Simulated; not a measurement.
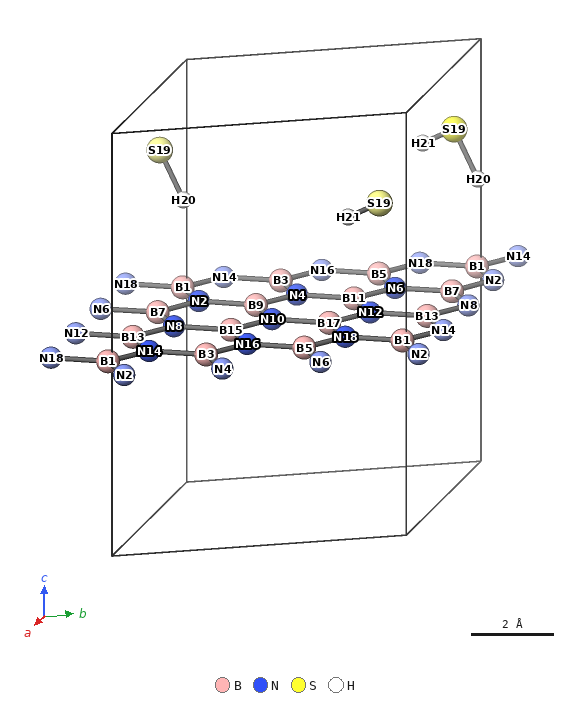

Fig. 1: The input geometry (ball-and-stick view of the cell of the calculation, with the vacuum cut short, seen slightly off an axis; neighbours outside the cell are drawn fainter; atoms are numbered from 1 in the order of the input).

## Nudged elastic band, with input and output: B$_{9}$H$_{2}$SN$_{9}$ (part 1 of 3)

B$_{9}$H$_{2}$SN$_{9}$ (slab, 21 atoms in the cell), computed with DFT PBEsol, scalar-relativistic, plane waves, PAW, no spin polarisation.

It belongs to a series of runs on one base structure; here: band between the two ends. Figures and captions count atoms from 1; the log counts them from 0 in places.

Log
```
Warning: neb: disabling space-group detection — the band's intermediate images generally break the endpoint symmetry, so no spatial operation reduces the k-mesh or symmetrises the density, except that a semilocal band can use its path's symmetry ahead of convergence; time reversal is kept, so that k and −k are solved as one point where they differ and the mesh holds both, and exact exchange and, on two spinor components, a DFT+U term hold to it where the run has them: on two components no moment then forms, and a state that bears one, which a typed moment (crystal.atoms[].spin; refused beside efield: under a hybrid functional) reaches, can lie lower, under hf by electronvolts; crystal.symmetry.detect: false (a key that needs symmetry detection or time reversal refuses this as the deck is read) with time_reversal: false beside it drops time reversal too
Engine: dft, aarch64-unknown-linux-gnu
Pseudopotentials: kind: paw
Pseudopotential: B, paw, valence charge 3, recommended cutoff 420 eV (normal), B.paw
Pseudopotential: N, paw, valence charge 5, recommended cutoff 420 eV (normal), N.paw
Pseudopotential: S, paw, valence charge 6, recommended cutoff 420 eV (normal), S.paw
Pseudopotential: H, paw, valence charge 1, recommended cutoff 420 eV (normal), H.paw
Functional definition: PBEsol
  exchange = pbesol_x
  correlation = pbesol_c
NEB image 0
Crystal: 21 atoms, lattice volume = 540.149 Å³
Basis set: ecut = 420 eV, 10609 PW (Γ), exchange–correlation on 108×108×150 points (8 copies of the dense FFT grid, shifted against one another)
Bands: 61, of which v1, the nominal top of the filled ones, is band 40 counted from 1 (39 counted from 0)
Symmetry: 1 space group operations
k-points: 4
Non-local potential: B, projectors of the file, l = 0: 2, l = 1: 2, l = 2: 1
Non-local potential: N, projectors of the file, l = 0: 2, l = 1: 2, l = 2: 1
Non-local potential: S, projectors of the file, l = 0: 2, l = 1: 2, l = 2: 2
Non-local potential: H, projectors of the file, l = 0: 2, l = 1: 1
PAW form: soft (Blöchl's): semilocal exchange-correlation on the pseudo side does not see the compensation charge
PAW frozen core: B, regenerated for the run's functional, and the local potential with it (the file was generated under x = pbe(κ = 0.804, μ = 0.2195149727645171), c = pbe(β = 0.06672455060314922))
PAW frozen core: N, regenerated for the run's functional, and the local potential with it (the file was generated under x = pbe(κ = 0.804, μ = 0.2195149727645171), c = pbe(β = 0.06672455060314922))
PAW frozen core: S, regenerated for the run's functional, and the local potential with it (the file was generated under x = pbe(κ = 0.804, μ = 0.2195149727645171), c = pbe(β = 0.06672455060314922))
PAW one-centre angular grid: B, 110 points (default); XC on 64 Gauss nodes
PAW one-centre angular grid: N, 110 points (default); XC on 64 Gauss nodes
PAW one-centre angular grid: S, 110 points (default); XC on 64 Gauss nodes
PAW one-centre angular grid: H, 110 points (default); XC on 64 Gauss nodes
Initial density: superposition of atomic densities (neutral atoms: chi_scale 0, normalization atom), corrected by the library's trained network
Initial wavefunctions: pseudopotential atomic-orbital guess
Functional: x = pbesol(κ = 0.804, μ = 0.12345679012345678), c = pbesol(β = 0.046)
SCF iter   1: F=—  HF=-5720.358035 eV  |F-HF|=—  |Δ(HF+E_count)|=         —  Δρ=5.86e-3  dr2=1.67e-1  ethr=1.77e-3  ⟨swp⟩=12.2  Hψ=1580  notcnv=0  defer=23
preconditioner: auto → Resta (q_TF=auto, 1.985 Å⁻¹)  ε∞=2.1  [insulator: Δε(μ)=4.254 eV  Ē_g=13.802 eV  σ=0.020 eV  W_gap=1.00  n_scr=72 (ndim 8)  ℏωp=14.3 eV  f_vac=0.575  D(μ)=0.00/eV (n_scr^D=0)  ε∞_Penn≈2.1  vacuum switching on, ρ_ref=1.4e-2 e/Å³]
SCF iter   2: F=—  HF=-5720.322095 eV  |F-HF|=—  |Δ(HF+E_count)|=   3.59e-2  Δρ=1.60e-3  dr2=1.14e-2  ethr=2.09e-4  ⟨swp⟩=3.0  Hψ=466  notcnv=0  defer=55
SCF iter   3: F=—  HF=-5720.323862 eV  |F-HF|=—  |Δ(HF+E_count)|=   1.77e-3  Δρ=7.22e-4  dr2=2.51e-3  ethr=1.42e-5  ⟨swp⟩=3.8  Hψ=385  notcnv=0  defer=55
SCF iter   4: F=—  HF=-5720.325690 eV  |F-HF|=—  |Δ(HF+E_count)|=   1.83e-3  Δρ=1.12e-4  dr2=6.23e-5  ethr=3.14e-6  ⟨swp⟩=3.8  Hψ=369  notcnv=0  defer=55
SCF iter   5: F=—  HF=-5720.325452 eV  |F-HF|=—  |Δ(HF+E_count)|=   2.38e-4  Δρ=3.94e-5  dr2=6.85e-6  ethr=7.78e-8  ⟨swp⟩=2.0  Hψ=433  notcnv=0  defer=55
SCF iter   6: F=—  HF=-5720.325457 eV  |F-HF|=—  |Δ(HF+E_count)|=   4.74e-6  Δρ=1.68e-5  dr2=1.41e-6  ethr=8.57e-9  ⟨swp⟩=2.0  Hψ=348  notcnv=0  defer=55
SCF iter   7: F=-5720.325457 eV  HF=-5720.325457 eV  |F-HF|=2.11e-8  |Δ(HF+E_count)|=   3.24e-7  Δρ=3.76e-6  dr2=7.40e-8  ethr=1.25e-10  ⟨swp⟩=3.0  Hψ=916  notcnv=0
SCF 1 converged in 7 iterations: F = -5720.325457 eV  dr2 = 7.40e-8
  greatest PAW one-centre occupation: 0.858 electrons in one spin orbital (limit 2), on the S atom at site 18 (counted from 0), in its partial waves of l = 0
NSCF: frozen V_eff on 4 k-points
NEB image 6
SCF iter   1: F=—  HF=-5718.510576 eV  |F-HF|=—  |Δ(HF+E_count)|=         —  Δρ=6.43e-3  dr2=4.40e-1  ethr=1.77e-3  ⟨swp⟩=10.2  Hψ=1539  notcnv=0  defer=39
preconditioner: auto → Resta (q_TF=auto, 1.985 Å⁻¹)  ε∞=2.0  [insulator: Δε(μ)=3.554 eV  Ē_g=13.964 eV  σ=0.020 eV  W_gap=1.00  n_scr=72 (ndim 8)  ℏωp=14.3 eV  f_vac=0.593  D(μ)=0.00/eV (n_scr^D=0)  ε∞_Penn≈2.0  vacuum switching on, ρ_ref=1.4e-2 e/Å³]
SCF iter   2: F=—  HF=-5718.374963 eV  |F-HF|=—  |Δ(HF+E_count)|=   1.36e-1  Δρ=2.17e-3  dr2=3.39e-2  ethr=5.50e-4  ⟨swp⟩=3.5  Hψ=450  notcnv=0  defer=63
SCF iter   3: F=—  HF=-5718.368185 eV  |F-HF|=—  |Δ(HF+E_count)|=   6.78e-3  Δρ=9.28e-4  dr2=5.77e-3  ethr=4.24e-5  ⟨swp⟩=3.8  Hψ=461  notcnv=0  defer=63
SCF iter   4: F=—  HF=-5718.367997 eV  |F-HF|=—  |Δ(HF+E_count)|=   1.88e-4  Δρ=3.15e-4  dr2=4.86e-4  ethr=7.21e-6  ⟨swp⟩=3.0  Hψ=332  notcnv=0  defer=63
SCF iter   5: F=—  HF=-5718.368128 eV  |F-HF|=—  |Δ(HF+E_count)|=   1.31e-4  Δρ=9.64e-5  dr2=3.74e-5  ethr=6.08e-7  ⟨swp⟩=2.8  Hψ=362  notcnv=0  defer=63
SCF iter   6: F=—  HF=-5718.367961 eV  |F-HF|=—  |Δ(HF+E_count)|=   1.67e-4  Δρ=3.34e-5  dr2=5.04e-6  ethr=4.67e-8  ⟨swp⟩=2.0  Hψ=404  notcnv=0  defer=63
SCF iter   7: F=—  HF=-5718.367963 eV  |F-HF|=—  |Δ(HF+E_count)|=   2.18e-6  Δρ=8.08e-6  dr2=2.84e-7  ethr=6.30e-9  ⟨swp⟩=2.0  Hψ=341  notcnv=0  defer=63
SCF iter   8: F=-5718.367963 eV  HF=-5718.367963 eV  |F-HF|=2.25e-8  |Δ(HF+E_count)|=   2.47e-7  Δρ=2.61e-6  dr2=3.08e-8  ethr=1.25e-10  ⟨swp⟩=5.0  Hψ=857  notcnv=0
SCF 2 converged in 8 iterations: F = -5718.367963 eV  dr2 = 3.08e-8
  greatest PAW one-centre occupation: 0.856 electrons in one spin orbital (limit 2), on the S atom at site 18 (counted from 0), in its partial waves of l = 0
NSCF: frozen V_eff on 4 k-points
NEB end point (image 0): max|allowed force component| = 1.262e-2 eV/Å (the criterion of neb.relax_end_points is 1.000e-2)
NEB end point (image 6): max|allowed force component| = 2.274e-2 eV/Å (the criterion of neb.relax_end_points is 1.000e-2)
NEB image 1
SCF iter   1: F=—  HF=-5719.410907 eV  |F-HF|=—  |Δ(HF+E_count)|=         —  Δρ=5.79e-3  dr2=1.62e-1  ethr=1.77e-3  ⟨swp⟩=8.5  Hψ=1368  notcnv=0  defer=44
[...]
preconditioner: auto → Resta (q_TF=auto, 1.985 Å⁻¹)  ε∞=2.1  [insulator: Δε(μ)=3.199 eV  Ē_g=13.686 eV  σ=0.020 eV  W_gap=1.00  n_scr=72 (ndim 8)  ℏωp=14.3 eV  f_vac=0.571  D(μ)=0.00/eV (n_scr^D=0)  ε∞_Penn≈2.1  vacuum switching on, ρ_ref=1.4e-2 e/Å³]
NEB image 2
preconditioner: auto → Resta (q_TF=auto, 1.985 Å⁻¹)  ε∞=2.1  [insulator: Δε(μ)=1.796 eV  Ē_g=13.608 eV  σ=0.020 eV  W_gap=1.00  n_scr=72 (ndim 8)  ℏωp=14.3 eV  f_vac=0.568  D(μ)=0.00/eV (n_scr^D=0)  ε∞_Penn≈2.1  vacuum switching on, ρ_ref=1.3e-2 e/Å³]
  greatest PAW one-centre occupation: 0.862 electrons in one spin orbital (limit 2), on the S atom at site 18 (counted from 0), in its partial waves of l = 0
NEB image 3
preconditioner: auto → Resta (q_TF=auto, 1.985 Å⁻¹)  ε∞=2.1  [insulator: Δε(μ)=1.222 eV  Ē_g=13.623 eV  σ=0.020 eV  W_gap=1.00  n_scr=72 (ndim 8)  ℏωp=14.3 eV  f_vac=0.568  D(μ)=0.00/eV (n_scr^D=0)  ε∞_Penn≈2.1  vacuum switching on, ρ_ref=1.3e-2 e/Å³]
  greatest PAW one-centre occupation: 0.864 electrons in one spin orbital (limit 2), on the S atom at site 18 (counted from 0), in its partial waves of l = 0
NEB image 4
preconditioner: auto → Resta (q_TF=auto, 1.985 Å⁻¹)  ε∞=2.1  [insulator: Δε(μ)=1.129 eV  Ē_g=13.671 eV  σ=0.020 eV  W_gap=1.00  n_scr=72 (ndim 8)  ℏωp=14.3 eV  f_vac=0.571  D(μ)=0.00/eV (n_scr^D=0)  ε∞_Penn≈2.1  vacuum switching on, ρ_ref=1.4e-2 e/Å³]
  greatest PAW one-centre occupation: 0.863 electrons in one spin orbital (limit 2), on the S atom at site 18 (counted from 0), in its partial waves of l = 0
NEB image 5
preconditioner: auto → Resta (q_TF=auto, 1.985 Å⁻¹)  ε∞=2.1  [insulator: Δε(μ)=2.047 eV  Ē_g=13.751 eV  σ=0.020 eV  W_gap=1.00  n_scr=72 (ndim 8)  ℏωp=14.3 eV  f_vac=0.579  D(μ)=0.00/eV (n_scr^D=0)  ε∞_Penn≈2.1  vacuum switching on, ρ_ref=1.4e-2 e/Å³]
NEB iter   1: max|band force component| = 3.261e0 eV/Å  barrier→ = 4.6020 eV  barrier← = 2.6445 eV  Δτ_max = 0.2000 Å  (58 SCF iters)
NEB image 1
Initial density: handed on by an earlier stage of this run
Initial wavefunctions: those handed on with the density
preconditioner: auto → Resta (q_TF=auto, 1.985 Å⁻¹)  ε∞=2.1  [insulator: Δε(μ)=4.425 eV  Ē_g=13.924 eV  σ=0.020 eV  W_gap=1.00  n_scr=72 (ndim 8)  ℏωp=14.3 eV  f_vac=0.577  D(μ)=0.00/eV (n_scr^D=0)  ε∞_Penn≈2.1  vacuum switching on, ρ_ref=1.4e-2 e/Å³]
  greatest PAW one-centre occupation: 0.857 electrons in one spin orbital (limit 2), on the S atom at site 18 (counted from 0), in its partial waves of l = 0
NEB image 2
preconditioner: auto → Resta (q_TF=auto, 1.985 Å⁻¹)  ε∞=2.1  [insulator: Δε(μ)=3.189 eV  Ē_g=13.762 eV  σ=0.020 eV  W_gap=1.00  n_scr=72 (ndim 8)  ℏωp=14.3 eV  f_vac=0.574  D(μ)=0.00/eV (n_scr^D=0)  ε∞_Penn≈2.1  vacuum switching on, ρ_ref=1.4e-2 e/Å³]
NEB image 3
preconditioner: auto → Resta (q_TF=auto, 1.985 Å⁻¹)  ε∞=2.1  [insulator: Δε(μ)=1.662 eV  Ē_g=13.731 eV  σ=0.020 eV  W_gap=1.00  n_scr=72 (ndim 8)  ℏωp=14.3 eV  f_vac=0.574  D(μ)=0.00/eV (n_scr^D=0)  ε∞_Penn≈2.1  vacuum switching on, ρ_ref=1.4e-2 e/Å³]
NEB image 4
preconditioner: auto → Resta (q_TF=auto, 1.985 Å⁻¹)  ε∞=2.1  [insulator: Δε(μ)=1.217 eV  Ē_g=13.825 eV  σ=0.020 eV  W_gap=1.00  n_scr=72 (ndim 8)  ℏωp=14.3 eV  f_vac=0.577  D(μ)=0.00/eV (n_scr^D=0)  ε∞_Penn≈2.1  vacuum switching on, ρ_ref=1.4e-2 e/Å³]
  greatest PAW one-centre occupation: 0.861 electrons in one spin orbital (limit 2), on the S atom at site 18 (counted from 0), in its partial waves of l = 0
NEB image 5
preconditioner: auto → Resta (q_TF=auto, 1.985 Å⁻¹)  ε∞=2.0  [insulator: Δε(μ)=2.383 eV  Ē_g=14.047 eV  σ=0.020 eV  W_gap=1.00  n_scr=72 (ndim 8)  ℏωp=14.3 eV  f_vac=0.586  D(μ)=0.00/eV (n_scr^D=0)  ε∞_Penn≈2.0  vacuum switching on, ρ_ref=1.4e-2 e/Å³]
NEB iter   2: max|band force component| = 3.170e0 eV/Å  barrier→ = 3.7090 eV  barrier← = 1.7515 eV  Δτ_max = 0.2000 Å  (41 SCF iters)
[... from here on the SCF iterations and repeated set-up lines of each step are left out, up to the last step ...]
NEB image 1
NEB image 2
NEB image 3
NEB image 4
NEB image 5
NEB iter   3: max|band force component| = 4.309e0 eV/Å  barrier→ = 3.2488 eV  barrier← = 1.2913 eV  Δτ_max = 0.1026 Å  (39 SCF iters)
NEB image 1
NEB image 2
NEB image 3
NEB image 4
NEB image 5
NEB iter   4: max|band force component| = 2.128e0 eV/Å  barrier→ = 2.9339 eV  barrier← = 0.9764 eV  Δτ_max = 0.2000 Å  (38 SCF iters)
NEB image 1
NEB image 2
NEB image 3
NEB image 4
NEB image 5
NEB iter   5: max|band force component| = 1.939e0 eV/Å  barrier→ = 2.6077 eV  barrier← = 0.6502 eV  Δτ_max = 0.1007 Å  (37 SCF iters)
NEB image 1
NEB image 2
NEB image 3
NEB image 4
NEB image 5
NEB iter   6: max|band force component| = 1.402e0 eV/Å  barrier→ = 2.5098 eV  barrier← = 0.5523 eV  Δτ_max = 0.2000 Å  (37 SCF iters)
NEB image 1
NEB image 2
NEB image 3
NEB image 4
NEB image 5
NEB iter   7: max|band force component| = 8.755e-1 eV/Å  barrier→ = 2.3785 eV  barrier← = 0.4210 eV  Δτ_max = 0.2000 Å  (36 SCF iters)
NEB image 1
NEB image 2
NEB image 3
NEB image 4
NEB image 5
NEB iter   8: max|band force component| = 1.582e0 eV/Å  barrier→ = 2.3554 eV  barrier← = 0.3979 eV  Δτ_max = 0.0998 Å  (35 SCF iters)
NEB image 1
NEB image 2
NEB image 3
NEB image 4
NEB image 5
NEB iter   9: max|band force component| = 5.018e-1 eV/Å  barrier→ = 2.2355 eV  barrier← = 0.2780 eV  CI = image 4  Δτ_max = 0.1990 Å  (33 SCF iters)
NEB image 1
NEB image 2
NEB image 3
NEB image 4
NEB image 5
NEB iter  10: max|band force component| = 9.854e-1 eV/Å  barrier→ = 2.3585 eV  barrier← = 0.4010 eV  CI = image 4  Δτ_max = 0.0978 Å  (36 SCF iters)
NEB image 1
NEB image 2
NEB image 3
NEB image 4
NEB image 5
NEB iter  11: max|band force component| = 1.512e0 eV/Å  barrier→ = 2.3882 eV  barrier← = 0.4307 eV  CI = image 4  Δτ_max = 0.0997 Å  (32 SCF iters)
NEB image 1
NEB image 2
NEB image 3
NEB image 4
NEB image 5
NEB iter  12: max|band force component| = 1.499e0 eV/Å  barrier→ = 2.3902 eV  barrier← = 0.4327 eV  CI = image 4  Δτ_max = 0.2000 Å  (33 SCF iters)
NEB image 1
NEB image 2
NEB image 3
NEB image 4
NEB image 5
NEB iter  13: max|band force component| = 1.478e0 eV/Å  barrier→ = 2.4209 eV  barrier← = 0.4634 eV  CI = image 4  Δτ_max = 0.2000 Å  (36 SCF iters)
NEB image 1
NEB image 2
NEB image 3
NEB image 4
NEB image 5
NEB iter  14: max|band force component| = 1.078e0 eV/Å  barrier→ = 2.4138 eV  barrier← = 0.4563 eV  CI = image 4  Δτ_max = 0.0963 Å  (36 SCF iters)
NEB image 1
NEB image 2
NEB image 3
NEB image 4
NEB image 5
NEB iter  15: max|band force component| = 3.042e-1 eV/Å  barrier→ = 2.3792 eV  barrier← = 0.4217 eV  CI = image 4  Δτ_max = 0.1040 Å  (32 SCF iters)
NEB image 1
NEB image 2
NEB image 3
NEB image 4
NEB image 5
NEB iter  16: max|band force component| = 3.306e-1 eV/Å  barrier→ = 2.3601 eV  barrier← = 0.4026 eV  CI = image 4  Δτ_max = 0.0528 Å  (33 SCF iters)
NEB image 1
NEB image 2
NEB image 3
NEB image 4
NEB image 5
NEB iter  17: max|band force component| = 1.306e-1 eV/Å  barrier→ = 2.3627 eV  barrier← = 0.4052 eV  CI = image 4  Δτ_max = 0.0756 Å  (31 SCF iters)
NEB image 1
NEB image 2
NEB image 3
NEB image 4
NEB image 5
NEB iter  18: max|band force component| = 6.015e-2 eV/Å  barrier→ = 2.3615 eV  barrier← = 0.4040 eV  CI = image 4  Δτ_max = 0.0645 Å  (33 SCF iters)
NEB image 1
preconditioner: auto → Resta (q_TF=auto, 1.985 Å⁻¹)  ε∞=2.1  [insulator: Δε(μ)=4.515 eV  Ē_g=13.918 eV  σ=0.020 eV  W_gap=1.00  n_scr=72 (ndim 8)  ℏωp=14.3 eV  f_vac=0.575  D(μ)=0.00/eV (n_scr^D=0)  ε∞_Penn≈2.1  vacuum switching on, ρ_ref=1.4e-2 e/Å³]
NEB image 2
preconditioner: auto → Resta (q_TF=auto, 1.985 Å⁻¹)  ε∞=2.1  [insulator: Δε(μ)=4.488 eV  Ē_g=13.909 eV  σ=0.020 eV  W_gap=1.00  n_scr=72 (ndim 8)  ℏωp=14.3 eV  f_vac=0.576  D(μ)=0.00/eV (n_scr^D=0)  ε∞_Penn≈2.1  vacuum switching on, ρ_ref=1.4e-2 e/Å³]
NEB image 3
preconditioner: auto → Resta (q_TF=auto, 1.985 Å⁻¹)  ε∞=2.1  [insulator: Δε(μ)=4.217 eV  Ē_g=13.936 eV  σ=0.020 eV  W_gap=1.00  n_scr=72 (ndim 8)  ℏωp=14.3 eV  f_vac=0.592  D(μ)=0.00/eV (n_scr^D=0)  ε∞_Penn≈2.1  vacuum switching on, ρ_ref=1.4e-2 e/Å³]
NEB image 4
preconditioner: auto → Resta (q_TF=auto, 1.985 Å⁻¹)  ε∞=2.0  [insulator: Δε(μ)=2.566 eV  Ē_g=14.128 eV  σ=0.020 eV  W_gap=1.00  n_scr=72 (ndim 8)  ℏωp=14.3 eV  f_vac=0.594  D(μ)=0.00/eV (n_scr^D=0)  ε∞_Penn≈2.0  vacuum switching on, ρ_ref=1.4e-2 e/Å³]
NEB image 5
preconditioner: auto → Resta (q_TF=auto, 1.985 Å⁻¹)  ε∞=2.0  [insulator: Δε(μ)=2.815 eV  Ē_g=14.117 eV  σ=0.020 eV  W_gap=1.00  n_scr=72 (ndim 8)  ℏωp=14.3 eV  f_vac=0.595  D(μ)=0.00/eV (n_scr^D=0)  ε∞_Penn≈2.0  vacuum switching on, ρ_ref=1.4e-2 e/Å³]
NEB iter  19: max|band force component| = 7.984e-2 eV/Å  barrier→ = 2.3607 eV  barrier← = 0.4032 eV  CI = image 4  Δτ_max = 0.0322 Å  (29 SCF iters)
```

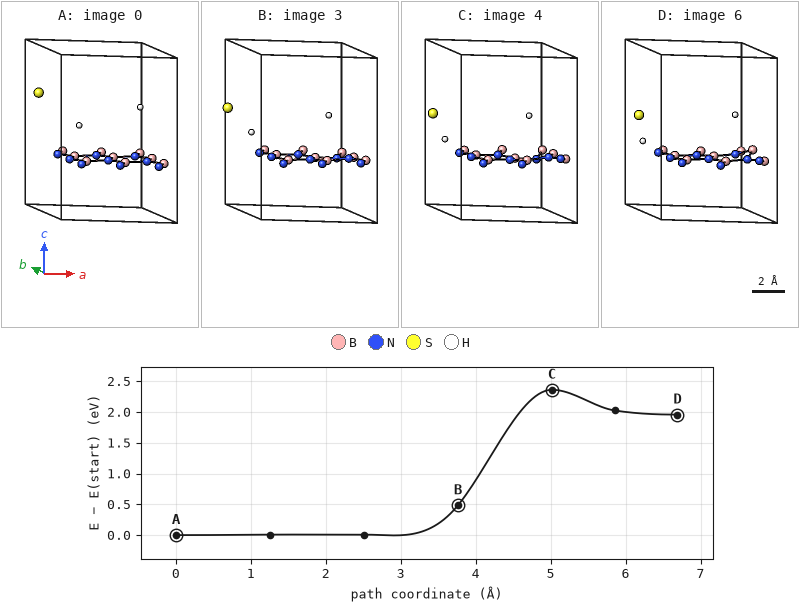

Fig. 2: Images of the last band (counted from 0; ball-and-stick, simulation cell, with the vacuum cut short, seen slightly off an axis) above the energy along the path; the line is a cubic interpolation that uses the forces. The highest image is number 4, 2.360 eV above the start and 0.403 eV above the end (the climbing image); the end lies 1.957 eV above the start. The path is 6.69 Å long, and H20 moves most (2.78 Å). The band converged in 20 iterations.

Cost: the PBEsol path search behind this (21 atoms in its input) needed 30 min of wall time on one thread of Arm Neoverse V1, with a peak memory of 1 GiB. Launch command: `dft run input.yaml --threads 1 --pin off --max-ram 3072MiB --backend cpu --events-out ev --progress --plain --runs-dir out`. The host was shared with other jobs. The program was a development build.
